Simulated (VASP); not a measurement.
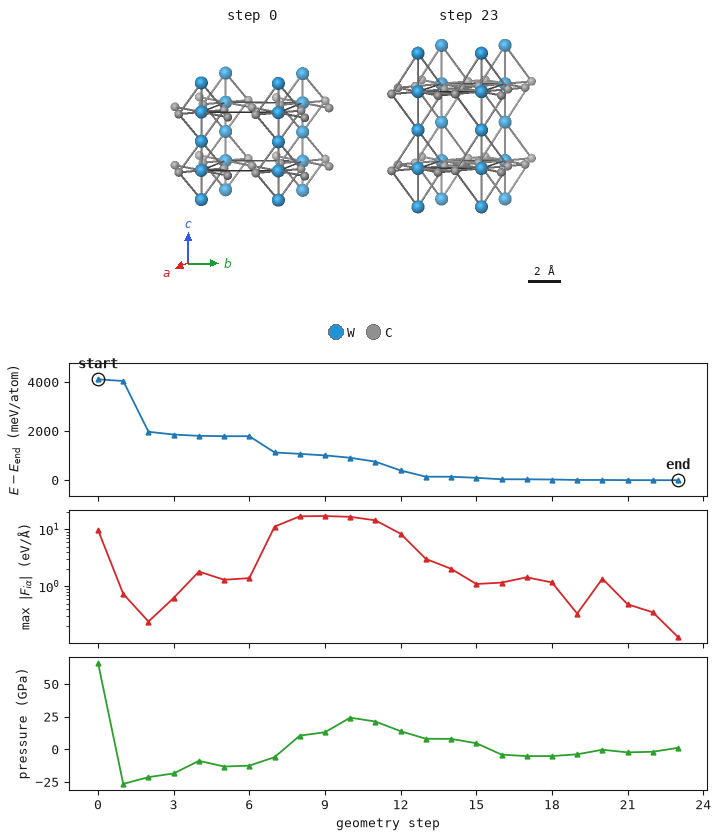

First and last geometry of a relaxation of crystalline W₂C₃ (a generated structure, set up in Cmmm), with the history of the run. The picture is a ball-and-stick view of the cell of the calculation, seen slightly off an axis.

The run lets cell and atoms move.

Theory: VASP, Kohn-Sham DFT of a periodic cell, PBE, VASP PAW PBE potentials, recommended.

Input file:
```
ALGO = Fast ; EDIFF = 1E-4
EDIFFG = -0.08 ; ENCUT = 520
GGA = PE ; IBRION = 2
ISIF = 3 ; ISMEAR = 0
LASPH = True ; LCHARG = False
LREAL = False ; LWAVE = False
NELM = 60 ; NSW = 24
PREC = Normal ; SIGMA = 0.15
```

Command:
```bash
cat potpaw_PBE.64/W_sv/POTCAR potpaw_PBE.64/C/POTCAR > POTCAR
mpirun -np 1 vasp_std > vasp.out
```

**What do the curves and the structures tell?**

The relaxation stopped without meeting its thresholds, so the last structure isn't shown to be converged. The largest moves relative to the cell, 0.54 Å, are those of C atoms. W stays in place. The drawn cell changes as follows: a = b 4.925 → 4.053 Å (−17.7 %), c 3.758 → 4.947 Å (+31.6 %), γ 105.2° → 112.2°; the volume changes by −14.5 %. Near-neighbour distances that change, for instance: C–W 3.694 → 2.621 Å, C–C 2.165 → 1.327 Å, C–W 2.993 → 2.260 Å, C–W 2.565 → 3.205 Å. New near contacts form, among them: C–C (2.16 → 1.33 Å). The space group stays Cmmm (No. 65). Over 23 geometry steps the energy falls by 4117 meV per atom. Largest force component: 9.8 eV/Å at the start, 0.13 eV/Å at the end. The pressure goes from 66.36 to 1.24 GPa. The volume changes by over a tenth within one run on a fixed set of plane waves, so the end point should be relaxed again from the new cell.

The PBE cell relaxation behind this (5 atoms in its input) lasted 4 min of wall time on one MPI rank of Intel Xeon 6975P-C (Granite Rapids). The host was shared with other jobs, which can slow a run.
